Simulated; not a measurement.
```
Be O Zn
1.0
     4.82984    2.78848   10.45004
    -4.84662    8.39452   -0.00001
    -4.83131   -2.78934    0.00091
Be O Zn
2 24 22
Direct
  0.25257 0.00000 0.92135
  0.75257 0.50000 0.92135
  0.20070 0.14427 0.01755
  0.70070 0.64427 0.01755
  0.18682 0.50003 0.01261
  0.68682 0.00003 0.01261
  0.20068 0.85574 0.01755
  0.70068 0.35574 0.01755
  0.18436 0.33132 0.50896
  0.68436 0.83132 0.50896
  0.18435 0.66872 0.50893
  0.68435 0.16872 0.50893
  0.19881 0.00001 0.57751
  0.69881 0.50001 0.57751
  0.41467 0.00002 0.08159
  0.91467 0.50002 0.08159
  0.44143 0.33585 0.10415
  0.94143 0.83585 0.10415
  0.44142 0.66414 0.10411
  0.94142 0.16414 0.10411
  0.44128 0.16913 0.61106
  0.94128 0.66913 0.61106
  0.43718 0.50001 0.60273
  0.93718 0.00001 0.60273
  0.44128 0.83090 0.61103
  0.94128 0.33090 0.61103
  0.00867 0.16291 0.83777
  0.50867 0.66291 0.83777
  0.49550 0.00001 0.83678
  0.99550 0.50001 0.83678
  0.00866 0.83711 0.83777
  0.50866 0.33711 0.83777
  0.49296 0.83651 0.32133
  0.99296 0.33651 0.32133
  0.49296 0.16350 0.32134
  0.99296 0.66350 0.32134
  0.00680 0.00001 0.34455
  0.50680 0.50001 0.34455
  0.24963 0.32765 0.91124
  0.74963 0.82765 0.91124
  0.24963 0.67239 0.91123
  0.74963 0.17239 0.91123
  0.25023 0.16052 0.41869
  0.75023 0.66052 0.41869
  0.24926 0.50002 0.41247
  0.74926 0.00002 0.41247
  0.25023 0.83952 0.41868
  0.75023 0.33952 0.41868
```

Space group Cm; a generated structure, not necessarily the stable one.

The calculation used DFT PBE, scalar-relativistic, plane waves, PAW.

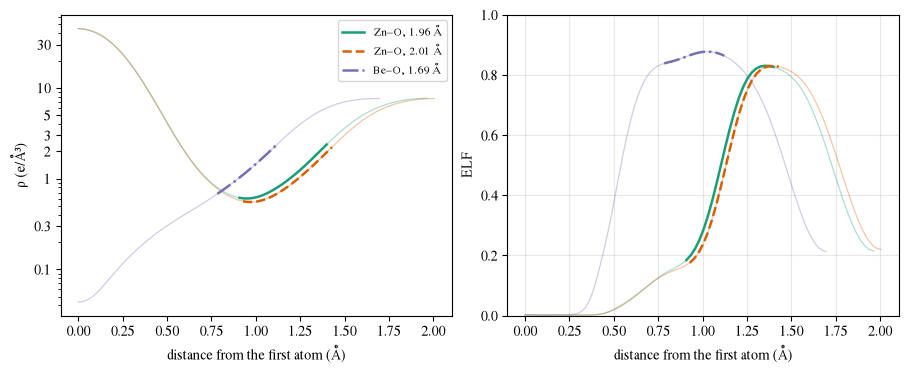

BeZn$_{11}$O$_{12}$. Valence pseudo-density and electron localisation function along straight lines between neighbouring atoms. Thin, pale parts lie inside the atomic spheres.

The density is the valence pseudo-density of a PAW calculation; it isn't the true density close to the nuclei.

**What can be read from the curves?**

Zn–O (1.96 Å): the density is about 0.61 e/Å³ at the midpoint; the ELF peaks at about 0.85 in the valence shell of O, 0.6 Å from its nucleus, and is about 0.25 at the midpoint: no shared electron pair shows on this line.
Zn–O (2.01 Å): ρ at the midpoint is about 0.56 e/Å³; the ELF peaks at about 0.85 in the valence shell of O, 0.6 Å from its nucleus, and is about 0.25 at the midpoint: no shared electron pair shows on this line.
Be–O (1.69 Å): ρ at the midpoint is about 0.83 e/Å³; the ELF peaks at about 0.90 in the valence shell of O, 0.7 Å from its nucleus, and is about 0.85 at the midpoint.

Timing: the PBE single point behind this (24 atoms in its input) took 36 s on 4 threads of Arm Neoverse V2, with a peak memory of 1.3 GiB. Launch command: `dft run input.yaml --threads 4 --pin off --max-ram 9216MiB --backend cpu --events-out ev --progress --plain --runs-dir out`. The host was shared with other jobs. The program was a development build.
